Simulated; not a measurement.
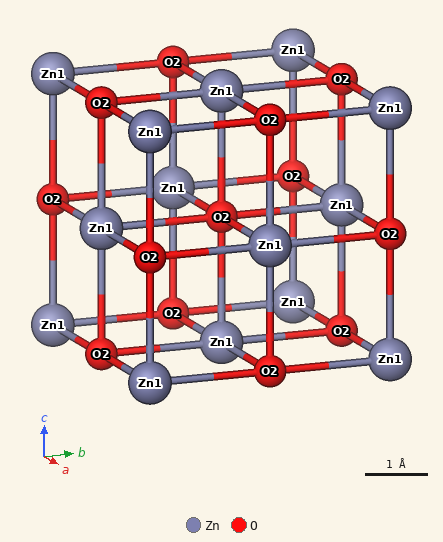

The structure as given in the input (ball-and-stick view of the cell 4 times as large as that of the calculation, set on its symmetry axes, seen slightly off an axis; atoms are numbered from 1 in the order of the input).

## What a change does: single-point calculation on ZnO

System: ZnO (Fm-3m, 2 atoms in the cell).
Method of run 1: DFT PBE, scalar-relativistic, plane waves, PAW, no spin polarisation.

The structure was made by a generator, so it may or may not be a known phase. Text and figures count atoms from 1; the logs count them from 0 in places.

**Input file, run 1**
```yaml
crystal:
  lattice:
    - [0.0, 2.0978634485, 2.0978634485]
    - [2.0978634485, 0.0, 2.0978634485]
    - [2.0978634485, 2.0978634485, 0.0]
  atoms:
    - { symbol: Zn, position: [0.0, 0.0, 0.0] }
    - { symbol: O, position: [0.5, 0.5, 0.5] }
basis:
  ecutwfc: 420
kpoints:
  mp_grid: { grid: [12, 12, 12] }
hamiltonian:
  xc: pbe
scf:
  occupations: { method: gaussian, width: 0.02 }
output:
  forces: true
  stress: true
  eigenvalues: true
  write_density: true
  write_potential: true
  elf: true
  volumetric_format: npy
```

Launched with:
```bash
dft run input.yaml --threads 1 --pin off --max-ram 2560MiB --backend cpu --events-out ev --progress --plain --runs-dir out
```

Hardware: 1 thread of Arm Neoverse V2, 24 GiB of memory available, shared host.

**Output, shortened to warnings, some set-up lines, iterations and results (run 1)**
```
Basis set: ecut = 420 eV, 339 PW (Γ), exchange–correlation on 40×40×40 points (8 copies of the dense FFT grid, shifted against one another)
Symmetry: 48 space group operations
k-points: 72 of 1728
Initial density: superposition of atomic densities (neutral atoms: chi_scale 0, normalization atom), corrected by the library's trained network
[...]
SCF iter   1: F=—  HF=-3886.439552 eV  |F-HF|=—  |Δ(HF+E_count)|=         —  Δρ=1.85e-3  dr2=2.60e-4  ethr=1.77e-3  ⟨swp⟩=5.2  Hψ=5106  notcnv=0
SCF iter   2: F=—  HF=-3886.439901 eV  |F-HF|=—  |Δ(HF+E_count)|=   3.49e-4  Δρ=5.15e-4  dr2=1.52e-5  ethr=1.44e-6  ⟨swp⟩=2.2  Hψ=2405  notcnv=0
SCF iter   3: F=—  HF=-3886.439902 eV  |F-HF|=—  |Δ(HF+E_count)|=   1.72e-6  Δρ=3.57e-4  dr2=7.89e-6  ethr=8.45e-8  ⟨swp⟩=2.1  Hψ=1548  notcnv=0
SCF iter   4: F=—  HF=-3886.439945 eV  |F-HF|=—  |Δ(HF+E_count)|=   4.29e-5  Δρ=7.85e-5  dr2=9.27e-7  ethr=4.39e-8  ⟨swp⟩=2.0  Hψ=1571  notcnv=0
SCF iter   5: F=—  HF=-3886.439945 eV  |F-HF|=—  |Δ(HF+E_count)|=   3.06e-7  Δρ=2.72e-5  dr2=1.32e-7  ethr=5.15e-9  ⟨swp⟩=2.0  Hψ=1508  notcnv=0
SCF iter   6: F=-3886.439945 eV  HF=-3886.439945 eV  |F-HF|=8.12e-9  |Δ(HF+E_count)|=   4.86e-8  Δρ=8.14e-6  dr2=1.02e-8  ethr=5.56e-10  ⟨swp⟩=7.0  Hψ=4894  notcnv=0
SCF 1 converged in 6 iterations: F = -3886.439945 eV  dr2 = 1.02e-8
SCF converged after 6 iterations
Free energy (F): -3886.439945 eV
Harris-Foulkes:  -3886.439945 eV  (|F-HF|=8.12e-9)
Internal energy: -3886.439945 eV  (E = F + TS)
E sigma→0 (E₀):  -3886.439945 eV
Fermi energy:    11.731833 eV
--- Per-component energies (eV) ---
  E_band       = 96.889661
  E_kinetic    = 308.726843
  E_local      = -1660.899142  (includes V_loc(G=0)·N_el)
  E_nonlocal   = 670.269427
  E_hartree    = 684.403262
  E_xc         = -210.816246
  E_vxc        = -146.195839  (∫ρ·V_xc dr)
  E_paw        = -1992.686948  (= ΣΔE_a)
  E_vpaw       = -443.819824  (= ΣTr[D̂ρ^β])
  E_aug_tail   = 0.001967  (compensation charges beyond the density's cutoff)
  E_ewald      = -1685.439108
  E_smearing   = -0.000000  (= −TS)
  E_closure    = 0.000000  (closes the sum)
  Σ components = -3886.439945   (vs F -3886.439945, Δ=0.00e0)
--- Forces (eV/Å), atoms counted from 1 ---
  atom   1  Zn    -0.00000000     0.00000000    -0.00000000
  atom   2  O      0.00000000    -0.00000000    -0.00000000
  max |Σ_I F_I| component: 1.72e-29 eV/Å
--- Stress (GPa, compression-positive) ---
       19.348705       0.000000      -0.000000
       -0.000000      19.348705      -0.000000
       -0.000000       0.000000      19.348705
  P = ⅓ Tr σ = 19.3487 GPa (193.487 kbar)
```

The input of run 2 differs as follows (lines with − go, lines with + come):
```diff
+  ecutrho_ratio: 12
+  dispersion: d3bj
-  write_density: true
-  write_potential: true
-  elf: true
-  volumetric_format: npy
```

What does this change do to the results?

The total energies belong to different models, so their difference says nothing on which is more stable or more accurate. The pressure goes from 19.35 to 14.22 GPa. The number of SCF iterations is the same.

**Output, shortened to warnings, some set-up lines, iterations and results (run 2)**
```
Basis set: ecut = 420 eV, 339 PW (Γ), exchange–correlation on 72×72×72 points (8 copies of the dense FFT grid, shifted against one another)
Symmetry: 48 space group operations
k-points: 72 of 1728
Initial density: superposition of atomic densities (neutral atoms: chi_scale 0, normalization atom), corrected by the library's trained network
[...]
SCF iter   1: F=—  HF=-3887.017378 eV  |F-HF|=—  |Δ(HF+E_count)|=         —  Δρ=1.87e-3  dr2=2.60e-4  ethr=1.77e-3  ⟨swp⟩=5.1  Hψ=5105  notcnv=0
SCF iter   2: F=—  HF=-3887.017727 eV  |F-HF|=—  |Δ(HF+E_count)|=   3.49e-4  Δρ=5.31e-4  dr2=1.53e-5  ethr=1.45e-6  ⟨swp⟩=2.2  Hψ=2409  notcnv=0
SCF iter   3: F=—  HF=-3887.017726 eV  |F-HF|=—  |Δ(HF+E_count)|=   9.53e-7  Δρ=3.68e-4  dr2=7.93e-6  ethr=8.49e-8  ⟨swp⟩=2.1  Hψ=1548  notcnv=0
SCF iter   4: F=—  HF=-3887.017752 eV  |F-HF|=—  |Δ(HF+E_count)|=   2.55e-5  Δρ=7.82e-5  dr2=9.20e-7  ethr=4.41e-8  ⟨swp⟩=2.0  Hψ=1579  notcnv=0
SCF iter   5: F=—  HF=-3887.017751 eV  |F-HF|=—  |Δ(HF+E_count)|=   3.03e-7  Δρ=2.70e-5  dr2=1.30e-7  ethr=5.11e-9  ⟨swp⟩=2.0  Hψ=1520  notcnv=0
SCF iter   6: F=-3887.017751 eV  HF=-3887.017751 eV  |F-HF|=8.12e-9  |Δ(HF+E_count)|=   4.80e-8  Δρ=8.15e-6  dr2=1.02e-8  ethr=5.56e-10  ⟨swp⟩=4.0  Hψ=3094  notcnv=0
SCF 1 converged in 6 iterations: F = -3887.017751 eV  dr2 = 1.02e-8
SCF converged after 6 iterations
Free energy (F): -3887.017751 eV
Harris-Foulkes:  -3887.017751 eV  (|F-HF|=8.12e-9)
Internal energy: -3887.017751 eV  (E = F + TS)
E sigma→0 (E₀):  -3887.017751 eV
Fermi energy:    11.731834 eV
--- Per-component energies (eV) ---
  E_band       = 96.889704
  E_kinetic    = 308.726838
  E_local      = -1660.897146  (includes V_loc(G=0)·N_el)
  E_nonlocal   = 670.269419
  E_hartree    = 684.403245
  E_xc         = -210.816259
  E_vxc        = -146.195825  (∫ρ·V_xc dr)
  E_paw        = -1992.686943  (= ΣΔE_a)
  E_vpaw       = -443.819882  (= ΣTr[D̂ρ^β])
  E_aug_tail   = 0.000003  (compensation charges beyond the density's cutoff)
  E_ewald      = -1685.439108
  E_disp       = -0.577802  (pairwise vdW)
  E_smearing   = -0.000000  (= −TS)
  E_closure    = -0.000000  (closes the sum)
  Σ components = -3887.017751   (vs F -3887.017751, Δ=0.00e0)
--- Forces (eV/Å), atoms counted from 1 ---
  atom   1  Zn    -0.00000000     0.00000000    -0.00000000
  atom   2  O      0.00000000    -0.00000000    -0.00000000
  max |Σ_I F_I| component: 1.71e-29 eV/Å
--- Stress (GPa, compression-positive) ---
       14.221000       0.000000       0.000000
       -0.000000      14.221000       0.000000
       -0.000000       0.000000      14.221000
  P = ⅓ Tr σ = 14.2210 GPa (142.210 kbar)
```

**The two runs side by side**

```csv
quantity,run 1,run 2
outcome,converged,converged
free energy per atom (eV),−1943.2200,−1943.5089
gap on the mesh (eV),1.19,1.19
pressure (GPa),19.35,14.22
largest force (eV/Å),0.000,0.000
SCF iterations,6,6
irreducible k-points,72,72
plane waves at Γ,339,339
wall time (shared host),1.4 s,1.2 s
```

For run 1: The cell is under a pressure of 19.3 GPa at this level, so it is not at its volume of zero pressure. For run 2: The cell is under a pressure of 14.2 GPa at this level, so it is not at its volume of zero pressure.
